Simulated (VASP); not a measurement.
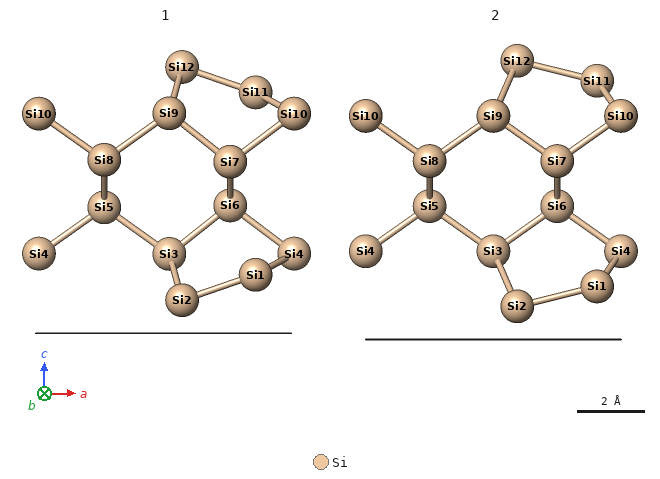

Two geometries of a slab of composition Si, drawn at one scale. One is the start of a relaxation, the other its converged end. Style: ball-and-stick. Shown: the 1 × 2 repeat of the cell, outlined in the plane, without the vacuum, along the b axis.

These are results of Kohn-Sham DFT of a periodic cell, PBE, VASP PAW PBE potentials, recommended in VASP 6.6.1, not measurements. Settings: plane-wave cutoff 520 eV; k-point mesh 4 × 7 × 1; occupations gaussian; smearing width 0.03 eV; no spin polarisation.

**Which one is relaxed?**

Structure 1 is the relaxed one. The run lets the atoms move in a fixed cell. The largest moves relative to the structure's centre, 0.49 Å, are those of Si1 and Si11. Si1 goes at 45° to the normal (+c side). The cell stays as it was. Near-neighbour distances that change, for instance: Si1–Si6 3.317 → 2.942 Å, Si2–Si3 2.641 → 2.408 Å, Si11–Si12 2.480 → 2.344 Å, Si3–Si5 2.356 → 2.412 Å. Bond angles that change, for instance: Si1–Si4–Si6 90.6° → 76.5°, Si3–Si2–Si3 93.5° → 106.0°, Si10–Si11–Si12 114.4° → 124.0°. The energy falls by 1.212 eV per cell of the calculation in 29 geometry steps. Largest force component: 1.1 eV/Å at the start, 0.0073 eV/Å at the end.

The PBE relaxation behind this (12 atoms in its input) took 24 min of wall time on 4 MPI ranks of AMD EPYC 9R14 (Zen 4). Launch command: `mpirun -np 4 vasp_std > vasp.out`. The host was shared with other jobs, which can slow a run.
